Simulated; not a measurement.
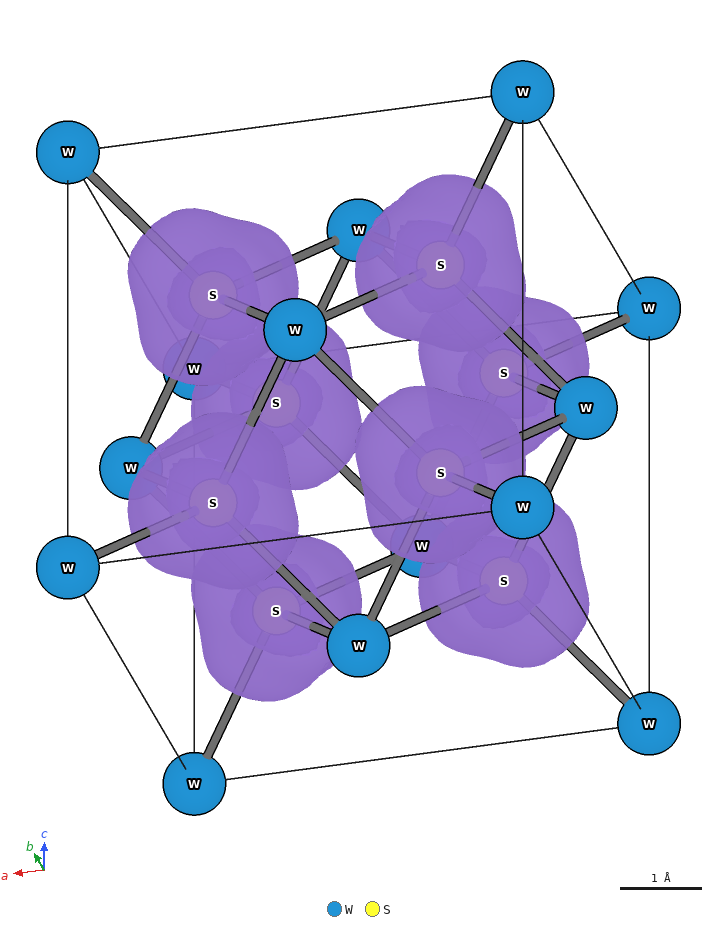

WS2. Isosurface of the ELF at 0.7 (purple), seen at an oblique angle. Only the valence region is drawn (cores and ρ < 0.01 e/Å³ removed). Sticks mark near contacts.

Space group Fm-3m; started from the fluorite prototype, which need not be the ambient phase; computed pressure about −4 GPa in this cell.

Level of theory: DFT, HSE06, plane waves, PAW.

Question: Where are the electrons localised?

Answer: At this value the surface marks out eight regions wrapped around S (the valence shell of each), counted in one cell of 12 atoms. Regions shared between cells count once.

Values along some short contacts:
W–S (2.54 Å): the ELF peaks at about 0.90 in the valence shell of S, 0.8 Å from its nucleus, and is about 0.50 at the midpoint.

The HSE06 single point behind this (3 atoms in its input) needed 10 s on 4 threads of Arm Neoverse N1, with a peak memory of 0.66 GiB. The host was shared with other jobs. The program was a development build.
